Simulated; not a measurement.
## What a change does: single-point calculation on ZrN

System: ZrN (slab, 6 atoms in the cell).
Method of the first run: DFT, PBE, all-electron LAPW, Ueff = 3 eV on Zr d, no spin polarisation.

Text and figures count atoms from 1; the logs count them from 0 in places.

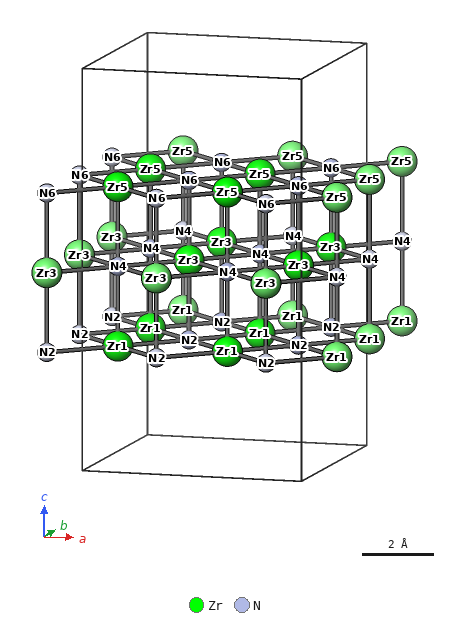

Figure 1. The structure as given in the input (ball-and-stick view of the 2 × 2 repeat of the cell, with the vacuum cut short, seen slightly off an axis; neighbours outside the cell are drawn fainter; atoms are numbered from 1 in the order of the input). Near neighbours in the crystal (not all of them lie inside the picture): Zr has 5 N at 2.30 Å; N has 5 Zr at 2.30 Å; Zr has 6 N at 2.30 Å; N has 6 Zr at 2.30 Å.

**Input file, the first run**
```yaml
crystal:
  lattice:
    - [3.2489502559, 0.0, 0.0]
    - [0.0, 3.2489502559, 0.0]
    - [0.0, 0.0, 20.5947]
  atoms:
    - { symbol: Zr, position: [0.25, 0.25, 0.3884492244] }
    - { symbol: "N", position: [0.75, 0.75, 0.3884492244] }
    - { symbol: Zr, position: [0.75, 0.75, 0.5] }
    - { symbol: "N", position: [0.25, 0.25, 0.5] }
    - { symbol: Zr, position: [0.25, 0.25, 0.6115507756] }
    - { symbol: "N", position: [0.75, 0.75, 0.6115507756] }
kpoints:
  mp_grid: { grid: [10, 10, 1] }
scf:
  occupations: { method: fermi_dirac, width: 0.05 }
hamiltonian:
  xc: pbe
  pseudopotentials: { kind: all_electron, lapw: { basis_error: 0.001 } }
  hubbard: { sites: [{ species: Zr, l: d, u_eff: 3.0 }], double_counting: fll }
output:
  forces: true
  stress: true
  eigenvalues: true
  populations: true
efield:
  axis: 3
  amplitude: 0
  dipole_correction: true
```

Command:
```bash
dft run input.yaml --threads 2 --pin off --max-ram 4096MiB --backend cpu --events-out ev --progress --plain --runs-dir out
```

Hardware: 2 threads of Intel Xeon (Granite Rapids), 64 GiB of memory available, shared host.

**Output, shortened to warnings, some set-up lines, iterations and results (the first run)**
```
WARN: efield: at this solve's end the planar-averaged density reaches 1.45e-5 e/Å³ inside the ramp window [0.9014, 0.0986] (bound 1e-5 e/Å³); the window's nearer edge stands 5.97 Å from this solve's nearest atom along the axis. Its work functions, free energy, forces, stress, dipole, levels and responses can be off, and this figure does not tell by how much. A short vacuum, a low `basis.ecutwfc` …
Basis set: ecut = 279.21920838648526 eV, 2333 PW (Γ), exchange–correlation at level 2
Symmetry: 8 space group operations
k-points: 21 of 100
Initial density: superposition of atomic densities (neutral atoms: chi_scale 0, normalization atom)
[...]
SCF iter   1: F=—  HF=-298261.809438 eV  |F-HF|=—  |Δ(HF+E_count)|=         —  Δρ=7.87e-2  dr2=2.91e1  ethr=2.62e-2  p=0.000 e·Å  D=6.00e-14 V/Å  ΔV_dip=-0.00 eV  …
SCF iter   2: F=—  HF=-298275.398383 eV  |F-HF|=—  |Δ(HF+E_count)|=    1.36e1  Δρ=1.11e-1  dr2=3.15e2  ethr=2.62e-2  p=-0.000 e·Å  D=-1.73e-6 V/Å  ΔV_dip=0.00 eV  …
SCF iter   3: F=—  HF=-298252.481599 eV  |F-HF|=—  |Δ(HF+E_count)|=    2.29e1  Δρ=3.11e-2  dr2=6.59e0  ethr=2.62e-2  p=0.000 e·Å  D=1.38e-7 V/Å  ΔV_dip=-0.00 eV  …
SCF iter   4: F=—  HF=-298251.311494 eV  |F-HF|=—  |Δ(HF+E_count)|=    1.17e0  Δρ=5.19e-3  dr2=4.27e-1  ethr=3.85e-4  p=0.000 e·Å  D=1.28e-6 V/Å  ΔV_dip=-0.00 eV  …
SCF iter   5: F=—  HF=-298251.176623 eV  |F-HF|=—  |Δ(HF+E_count)|=         —  Δρ=2.11e-3  dr2=1.73e-1  ethr=3.84e-4  p=0.000 e·Å  D=2.05e-6 V/Å  ΔV_dip=-0.00 eV  …
SCF iter   6: F=—  HF=-298251.143228 eV  |F-HF|=—  |Δ(HF+E_count)|=   3.34e-2  Δρ=1.49e-3  dr2=8.96e-2  ethr=1.56e-4  p=0.000 e·Å  D=3.73e-7 V/Å  ΔV_dip=-0.00 eV  …
SCF iter   7: F=—  HF=-298251.128473 eV  |F-HF|=—  |Δ(HF+E_count)|=   1.48e-2  Δρ=9.98e-4  dr2=4.86e-2  ethr=8.07e-5  p=0.000 e·Å  D=5.45e-7 V/Å  ΔV_dip=-0.00 eV  …
SCF iter   8: F=—  HF=-298251.121678 eV  |F-HF|=—  |Δ(HF+E_count)|=   6.79e-3  Δρ=3.00e-4  dr2=7.38e-3  ethr=4.38e-5  p=0.000 e·Å  D=5.22e-7 V/Å  ΔV_dip=-0.00 eV  …
SCF iter   9: F=—  HF=-298251.122740 eV  |F-HF|=—  |Δ(HF+E_count)|=   1.06e-3  Δρ=3.23e-4  dr2=6.94e-3  ethr=6.65e-6  p=-0.000 e·Å  D=-3.76e-7 V/Å  ΔV_dip=0.00 eV  …
SCF iter  10: F=—  HF=-298251.121843 eV  |F-HF|=—  |Δ(HF+E_count)|=   8.96e-4  Δρ=1.65e-4  dr2=1.58e-3  ethr=6.25e-6  p=0.000 e·Å  D=2.30e-7 V/Å  ΔV_dip=-0.00 eV  …
SCF iter  11: F=—  HF=-298251.121751 eV  |F-HF|=—  |Δ(HF+E_count)|=   9.21e-5  Δρ=5.30e-5  dr2=8.96e-5  ethr=1.42e-6  p=0.000 e·Å  D=1.31e-7 V/Å  ΔV_dip=-0.00 eV  …
SCF iter  12: F=—  HF=-298251.121774 eV  |F-HF|=—  |Δ(HF+E_count)|=   2.23e-5  Δρ=1.31e-5  dr2=5.77e-7  ethr=8.07e-8  p=0.000 e·Å  D=4.46e-8 V/Å  ΔV_dip=-0.00 eV  …
SCF iter  13: F=-298251.121774 eV  HF=-298251.121774 eV  |F-HF|=6.83e-8  |Δ(HF+E_count)|=   7.46e-7  Δρ=4.32e-6  dr2=6.70e-8  ethr=5.20e-10  p=0.000 e·Å  D=3.58e-8 V/Å  …
SCF 1 converged in 13 iterations: F = -298251.121774 eV  dr2 = 6.70e-8
SCF converged after 13 iterations
Free energy (F): -298251.121774 eV
Harris-Foulkes:  -298251.121774 eV  (|F-HF|=6.83e-8)
Internal energy: -298251.099038 eV  (E = F + TS)
E sigma→0 (E₀):  -298251.110406 eV
Entropy (-TS):   -0.022737 eV (-3.789 meV/atom)
Fermi energy:    5.050656 eV
Dipole field:    D = 0.000000 V/Å  (p = 0.000000 e·Å, saw-weighted, corrected)
Work function:   Φ+ = 2.5844 eV   Φ− = 2.5844 eV
Levels:          The Fermi level and band energies are counted from a zero that moves with the ramp; work functions are not
Vacuum region:   at the solve's end the planar-averaged density reaches 1.45e-5 e/Å³ inside the ramp window [0.9014, 0.0986] (bound 1e-5 e/Å³)
--- Per-component energies (eV) ---
  E_band       = -15860.905236
  E_kinetic    = 307904.131560
  E_xc         = -9895.086052
  E_hubbard    = 8.790559  (on-site DFT+U / exact-exchange correction)
  E_vhub       = 5.531531  (the Hubbard potential's part of the band-sum identity)
  E_efield     = 0.000000  (sawtooth field / dipole correction)
  E_electrostatic = -596268.935106  (all electrons and nuclei)
  E_smearing   = -0.022737  (= −TS)
  E_closure    = 0.000000  (closes the sum)
  E_atoms      = -298204.662166  (free atoms, spherical and without spin; not in F)
  Σ components = -298251.121774   (vs F -298251.121774, Δ=0.00e0)
  Basis errors (estimates in eV, not in F): energy 4.4e-4 per atom: plane waves 4.0e-4 (2.4e-4 summed), levels above the bands 1.3e-26, relativity 3.9e-8, radial functions 3.9e-5, core shells 2.5e-10; eigenvalues (radial functions only) 5.3e-6; not estimated: angular momenta, meshes, grids; target …
--- Forces (eV/Å), atoms counted from 1 ---
  atom   1  Zr    -0.00000000     0.00000000     1.04035039
  atom   2  N      0.00000000     0.00000000    -0.78299596
  atom   3  Zr     0.00000000     0.00000000    -0.00000142
  atom   4  N     -0.00000000     0.00000000    -0.00000049
  atom   5  Zr    -0.00000000     0.00000000    -1.04034859
  atom   6  N     -0.00000000     0.00000000     0.78299560
  max |Σ_I F_I| component: 4.76e-7 eV/Å
--- Stress (GPa, compression-positive) ---
       -3.287704       0.000000       0.000000
        0.000000      -3.287704       0.000000
        0.000000       0.000000      -0.871700
  P = ⅓ Tr σ = -2.4824 GPa (-24.824 kbar)
Occupation matrices written to [file]
--- Löwdin populations: 6 sites ---
  site symbol       q [e]
     0     Zr     39.0404
     1      N      7.8749
     2     Zr     39.1594
     3      N      7.7800
     4     Zr     39.0404
     5      N      7.8749
  spilling = 0.001632 (of n_electrons = 141.000000)
```

The input of the second run differs as follows (lines with − go, lines with + come):
```diff
-  hubbard: { sites: [{ species: Zr, l: d, u_eff: 3.0 }], double_counting: fll }
+  dos: { projected: true, de: 0.2, e_range: [-14, 8] }
```

Predict how the results change.

The total energies belong to different models, so their difference says nothing on which is more stable or more accurate. The largest force goes from 1.040 to 1.418 eV/Å. The number of SCF iterations is the same.

**Output, shortened to warnings, some set-up lines, iterations and results (the second run)**
```
WARN: efield: at this solve's end the planar-averaged density reaches 1.15e-5 e/Å³ inside the ramp window [0.9014, 0.0986] (bound 1e-5 e/Å³); the window's nearer edge stands 5.97 Å from this solve's nearest atom along the axis. Its work functions, free energy, forces, stress, dipole, levels and responses can be off, and this figure does not tell by how much. A short vacuum, a low `basis.ecutwfc` …
Basis set: ecut = 279.21920838648526 eV, 2333 PW (Γ), exchange–correlation at level 2
Symmetry: 8 space group operations
k-points: 21 of 100
Initial density: superposition of atomic densities (neutral atoms: chi_scale 0, normalization atom)
[...]
SCF iter   1: F=—  HF=-298269.216580 eV  |F-HF|=—  |Δ(HF+E_count)|=         —  Δρ=7.27e-2  dr2=2.61e1  ethr=2.35e-2  p=0.000 e·Å  D=6.00e-14 V/Å  ΔV_dip=-0.00 eV  …
SCF iter   2: F=—  HF=-298288.077530 eV  |F-HF|=—  |Δ(HF+E_count)|=    1.89e1  Δρ=1.25e-1  dr2=3.20e2  ethr=2.35e-2  p=-0.000 e·Å  D=-1.89e-6 V/Å  ΔV_dip=0.00 eV  …
SCF iter   3: F=—  HF=-298261.383826 eV  |F-HF|=—  |Δ(HF+E_count)|=    2.67e1  Δρ=2.86e-2  dr2=5.96e0  ethr=2.35e-2  p=0.000 e·Å  D=2.21e-6 V/Å  ΔV_dip=-0.00 eV  …
SCF iter   4: F=—  HF=-298260.266063 eV  |F-HF|=—  |Δ(HF+E_count)|=    1.12e0  Δρ=5.97e-3  dr2=6.23e-1  ethr=5.37e-3  p=0.000 e·Å  D=5.18e-6 V/Å  ΔV_dip=-0.00 eV  …
SCF iter   5: F=—  HF=-298260.126065 eV  |F-HF|=—  |Δ(HF+E_count)|=         —  Δρ=2.30e-3  dr2=2.72e-1  ethr=5.62e-4  p=0.000 e·Å  D=4.85e-6 V/Å  ΔV_dip=-0.00 eV  …
SCF iter   6: F=—  HF=-298260.070762 eV  |F-HF|=—  |Δ(HF+E_count)|=   5.53e-2  Δρ=1.73e-3  dr2=1.31e-1  ethr=2.45e-4  p=0.000 e·Å  D=2.06e-6 V/Å  ΔV_dip=-0.00 eV  …
SCF iter   7: F=—  HF=-298260.040482 eV  |F-HF|=—  |Δ(HF+E_count)|=   3.03e-2  Δρ=1.02e-3  dr2=3.32e-2  ethr=1.18e-4  p=0.000 e·Å  D=9.67e-7 V/Å  ΔV_dip=-0.00 eV  …
SCF iter   8: F=—  HF=-298260.035368 eV  |F-HF|=—  |Δ(HF+E_count)|=   5.11e-3  Δρ=2.24e-4  dr2=9.59e-4  ethr=8.63e-7  p=0.000 e·Å  D=1.06e-7 V/Å  ΔV_dip=-0.00 eV  …
SCF iter   9: F=—  HF=-298260.039051 eV  |F-HF|=—  |Δ(HF+E_count)|=   3.68e-3  Δρ=4.76e-4  dr2=1.46e-2  ethr=8.63e-7  p=-0.000 e·Å  D=-9.25e-7 V/Å  ΔV_dip=0.00 eV  …
SCF iter  10: F=—  HF=-298260.035844 eV  |F-HF|=—  |Δ(HF+E_count)|=   3.21e-3  Δρ=1.21e-4  dr2=1.45e-4  ethr=8.63e-7  p=0.000 e·Å  D=1.29e-7 V/Å  ΔV_dip=-0.00 eV  …
SCF iter  11: F=—  HF=-298260.035979 eV  |F-HF|=—  |Δ(HF+E_count)|=   1.35e-4  Δρ=3.04e-5  dr2=7.71e-6  ethr=1.30e-7  p=0.000 e·Å  D=7.24e-8 V/Å  ΔV_dip=-0.00 eV  …
SCF iter  12: F=—  HF=-298260.035971 eV  |F-HF|=—  |Δ(HF+E_count)|=   7.56e-6  Δρ=7.64e-6  dr2=3.52e-7  ethr=6.95e-9  p=0.000 e·Å  D=5.02e-8 V/Å  ΔV_dip=-0.00 eV  …
SCF iter  13: F=-298260.035972 eV  HF=-298260.035972 eV  |F-HF|=2.47e-8  |Δ(HF+E_count)|=   4.09e-7  Δρ=1.70e-6  dr2=1.95e-8  ethr=3.17e-10  p=0.000 e·Å  D=2.45e-8 V/Å  …
SCF 1 converged in 13 iterations: F = -298260.035972 eV  dr2 = 1.95e-8
SCF converged after 13 iterations
Free energy (F): -298260.035972 eV
Harris-Foulkes:  -298260.035972 eV  (|F-HF|=2.47e-8)
Internal energy: -298260.010983 eV  (E = F + TS)
E sigma→0 (E₀):  -298260.023478 eV
Entropy (-TS):   -0.024988 eV (-4.165 meV/atom)
Fermi energy:    4.768922 eV
Dipole field:    D = 0.000000 V/Å  (p = 0.000000 e·Å, saw-weighted, corrected)
Work function:   Φ+ = 2.7501 eV   Φ− = 2.7501 eV
Levels:          The Fermi level and band energies are counted from a zero that moves with the ramp; work functions are not
Vacuum region:   at the solve's end the planar-averaged density reaches 1.15e-5 e/Å³ inside the ramp window [0.9014, 0.0986] (bound 1e-5 e/Å³)
--- Per-component energies (eV) ---
  E_band       = -15835.556689
  E_kinetic    = 307900.742793
  E_xc         = -9894.984176
  E_efield     = 0.000000  (sawtooth field / dipole correction)
  E_electrostatic = -596265.769601  (all electrons and nuclei)
  E_smearing   = -0.024988  (= −TS)
  E_closure    = 0.000000  (closes the sum)
  E_atoms      = -298204.662166  (free atoms, spherical and without spin; not in F)
  Σ components = -298260.035972   (vs F -298260.035972, Δ=0.00e0)
  Basis errors (estimates in eV, not in F): energy 4.4e-4 per atom: plane waves 4.1e-4 (2.4e-4 summed), levels above the bands 5.7e-28, relativity 3.8e-8, radial functions 3.7e-5, core shells 1.5e-10; eigenvalues (radial functions only) 5.4e-6; not estimated: angular momenta, meshes, grids; target …
--- Forces (eV/Å), atoms counted from 1 ---
  atom   1  Zr     0.00000000     0.00000000     1.41751605
  atom   2  N      0.00000000     0.00000000    -0.80805966
  atom   3  Zr     0.00000000     0.00000000     0.00000010
  atom   4  N     -0.00000000     0.00000000    -0.00000002
  atom   5  Zr     0.00000000     0.00000000    -1.41751606
  atom   6  N     -0.00000000     0.00000000     0.80805946
  max |Σ_I F_I| component: 1.36e-7 eV/Å
--- Stress (GPa, compression-positive) ---
       -4.389451       0.000000      -0.000000
        0.000000      -4.389451       0.000000
       -0.000000       0.000000      -2.064430
  P = ⅓ Tr σ = -3.6144 GPa (-36.144 kbar)
--- Löwdin populations: 6 sites ---
  site symbol       q [e]
     0     Zr     39.1302
     1      N      7.8047
     2     Zr     39.2327
     3      N      7.6970
     4     Zr     39.1302
     5      N      7.8047
  spilling = 0.001423 (of n_electrons = 141.000000)
```

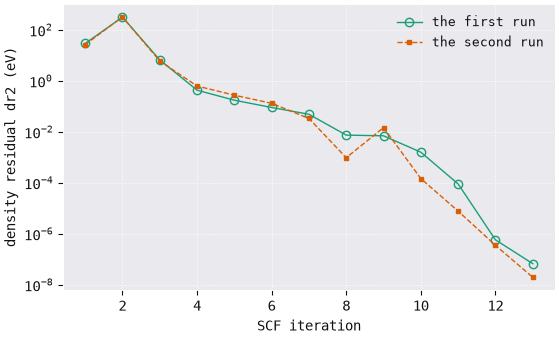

Figure 2. Convergence of the two runs: density residual dr2 against the SCF iteration. The first run takes 13 iterations in all, and the second run takes 13.

**The two runs side by side**

| quantity | the first run | the second run |
| --- | --- | --- |
| outcome | converged | converged |
| free energy per atom (eV) | −49708.5203 | −49710.0060 |
| energy per atom, smearing taken to zero (eV) | −49708.5184 | −49710.0039 |
| largest force (eV/Å) | 1.040 | 1.418 |
| SCF iterations | 13 | 13 |
| irreducible k-points | 21 | 21 |
| plane waves at Γ | 2333 | 2333 |
| wall time (shared host) | 51 s | 50 s |

For both runs: Warnings: the density in the vacuum is higher than it should be, so vacuum levels may be off. The cell holds an odd number of electrons but the run has no spin polarisation.
